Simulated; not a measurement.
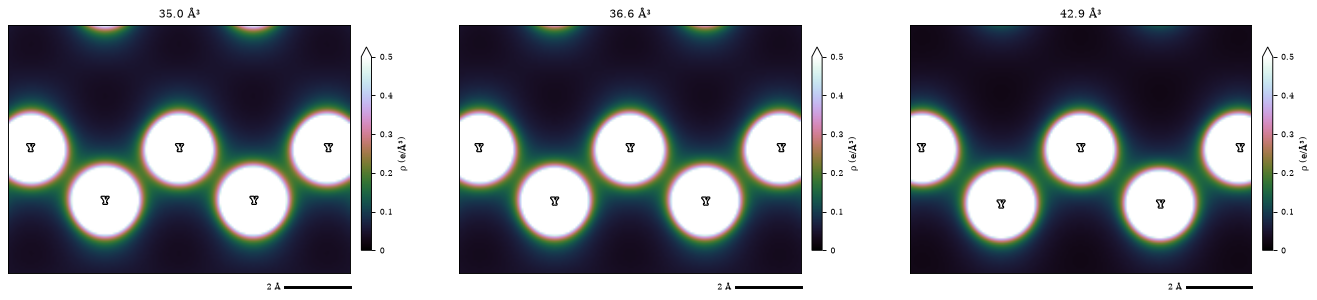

Y. The valence pseudo-density of cells scaled evenly to different volumes (given per atom above each panel), on the (11̄0) plane of each (indices in the axes of the cell below), at one length scale and on one colour scale.

A generated structure, not necessarily the stable one.

All numbers below come from an electronic-structure code, DFT, PBEsol, plane waves (420 eV) with PAW, scalar-relativistic.

The density is the valence pseudo-density of a PAW calculation; it isn't the true density close to the nuclei.

The largest cell:

```yaml
crystal:
  lattice:
    - [0.00000, 3.50108, 3.50108]
    - [3.50108, 0.00000, 3.50108]
    - [3.50108, 3.50108, 0.00000]
  atoms:
    - { symbol: Y, position: [0.12500, 0.12500, 0.12500] }
    - { symbol: Y, position: [0.87500, 0.87500, 0.87500] }
```

| volume (Å³/atom) | Y–Y contact in the plane (Å) | ρ at its midpoint (e/Å³) | 
| --- | --- | --- |
| 34.97 | 2.832 | 0.196 | 
| 36.56 | 2.874 | 0.186 | 
| 39.74 | 2.955 | ? | 
| 42.91 | 3.032 | 0.154 | 

### What values belong in the row with question marks?

Over the known rows ln ρ falls by 1.20 per Å of Y–Y distance (a least-squares line), which gives 0.169 e/Å³ at 2.955 Å; the calculation gives 0.167 e/Å³.

Cost: 4 timed runs behind this (inputs of 2 atoms) needed 1.4 to 3.9 s of wall time each, on 2 threads of Arm Neoverse V2. The hosts were shared, so the times are rough. The program was a development build.
